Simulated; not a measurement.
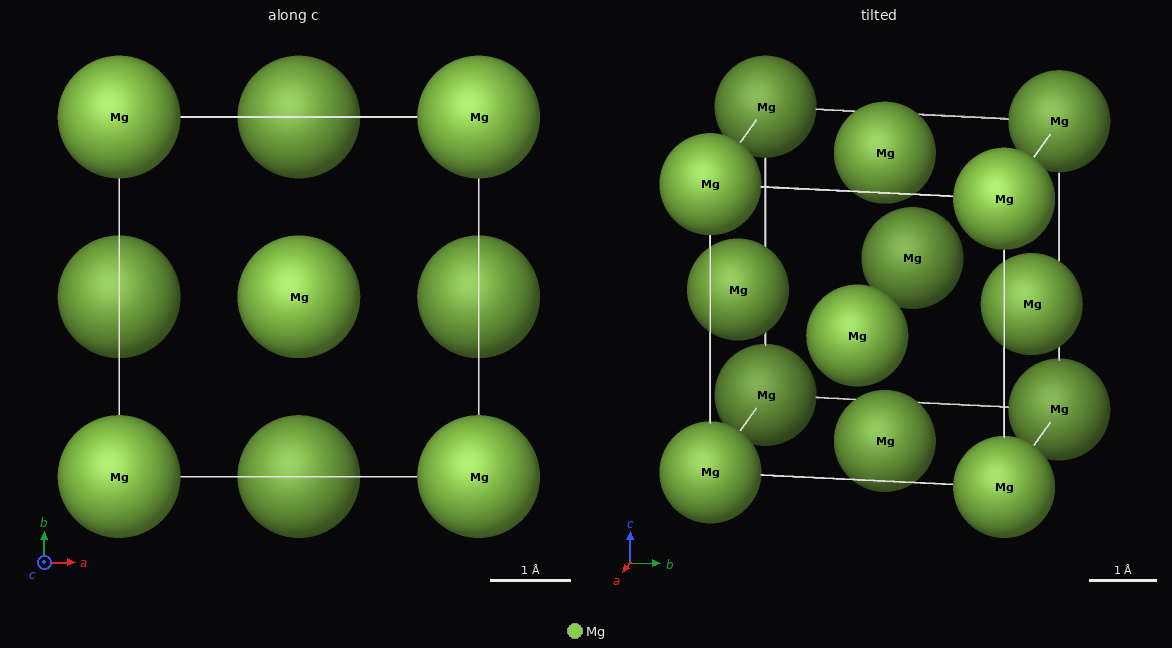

We look at a spheres-only model of the crystal along the c axis and slightly off an axis. The edges of the conventional unit cell are marked.

Mg, space group Fm-3m (No. 225), a = 4.53 Å, b = 4.53 Å, c = 4.53 Å, α = 90.00°, β = 90.00°, γ = 90.00°.

Run with DFT HSE06, scalar-relativistic, plane waves, PAW and these settings: a plane-wave cutoff of 420 eV, k-points about 0.30 Å⁻¹ apart, Gaussian smearing of 0.05 eV, no spin polarisation.

Question: What is the electronic character?

Answer: No gap: in this calculation bands cross the Fermi level.

Question: What is the computed pressure?

Answer: The computed pressure is 0.0 GPa, close to zero.

Provenance: a structure type filled with this element by a generator (whether the element takes this form wasn't checked). Earlier steps of the study may have refined or changed the cell and positions. It was run through an electronic-structure code as a DFT input.

The HSE06 single point behind this took 22 s (wall time) on 4 threads (processor not recorded). The program was a development build.
